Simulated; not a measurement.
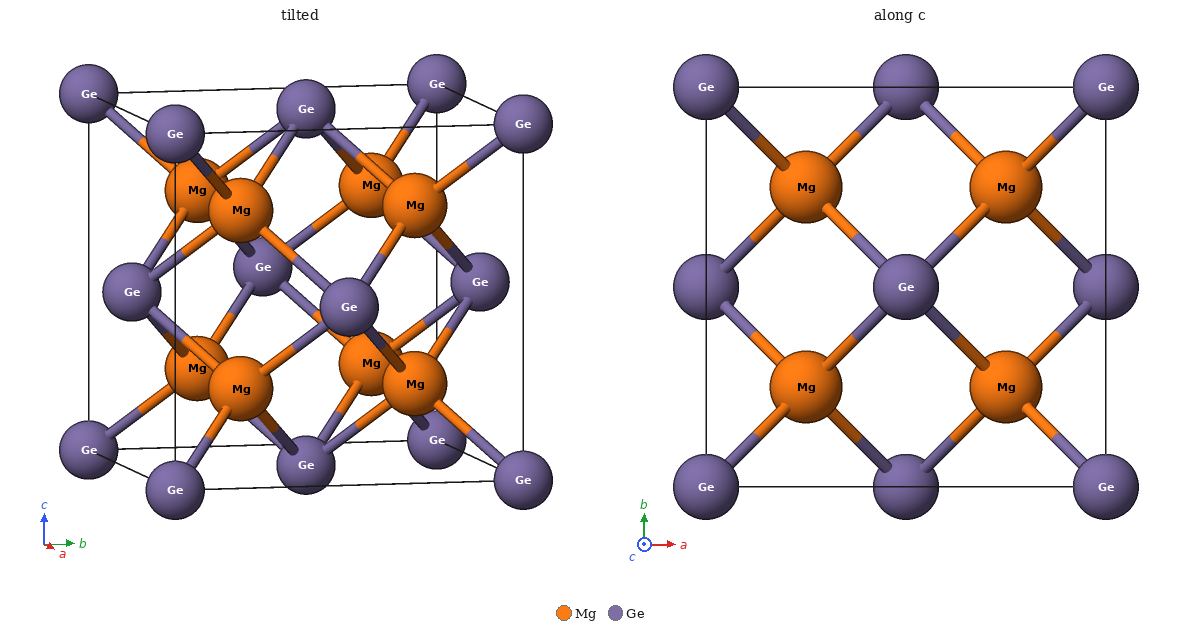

Ball-and-stick representation of a periodic structure, projected slightly off an axis and along the c axis. The lines enclose the conventional unit cell; boundary atoms appear with their images. Cell: a = 6.42 Å, b = 6.42 Å, c = 6.42 Å, α = 90.00°, β = 90.00°, γ = 90.00°.

It goes back to a generated cell, made by putting these elements into a known structure type (the compound may or may not exist in this form). What is shown is the relaxed result from DFT, PAW plane waves, PBE.

Q: Caption:

A: It has the composition Mg2Ge. Its lattice is face-centred cubic, its space group Fm-3m (No. 225). The arrangement is known as antifluorite. In the cell are 8 Mg, 4 Ge, which makes 4 formula units. The Mg atoms are each bonded to four Ge in a tetrahedral arrangement at about 2.8 Å. The Ge atoms are each bonded to eight Mg in a cubic arrangement at about 2.8 Å. The bonds build a three-dimensional framework.

Theory: DFT, PAW plane waves, PBE. Numerical settings: a 420 eV plane-wave basis, k-points about 0.21 Å⁻¹ apart, cold smearing of 0.011 eV, no spin polarisation.

Q: Is it conducting or gapped at this level?

A: A semiconductor at this level, with a gap of 0.16 eV on the k-mesh.

Q: What does a Bader analysis give?

A: Mg +1.47 e; Ge -2.93 e.

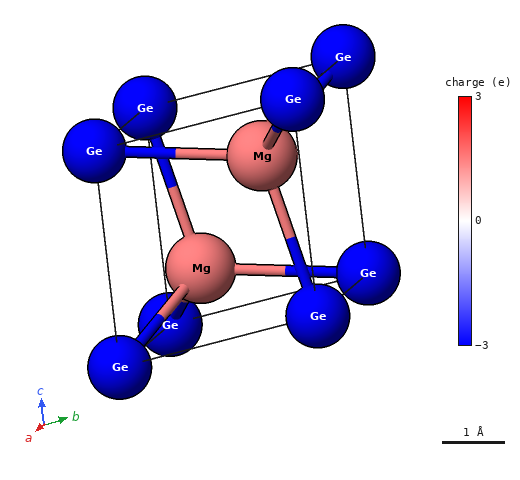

The atoms coloured by those charges. The run's cell of 3 atoms is drawn, so axes and origin can differ from the first picture.

Q: Is the structure relaxed at this level of theory?

A: Yes. All forces vanish to within 0.01 eV/Å. The pressure is 0.0 GPa, close to zero.

Time and hardware: the run behind this (3 atoms in its input) needed 19 s on 2 threads of Intel Xeon Platinum 8488C (Sapphire Rapids), with a peak memory of 0.44 GiB. Command: `dft run input.yaml --threads 2 --pin off --max-ram 2560MiB --backend cpu --events-out ev --progress --plain --runs-dir out`. The host was shared, and the program was a development build.
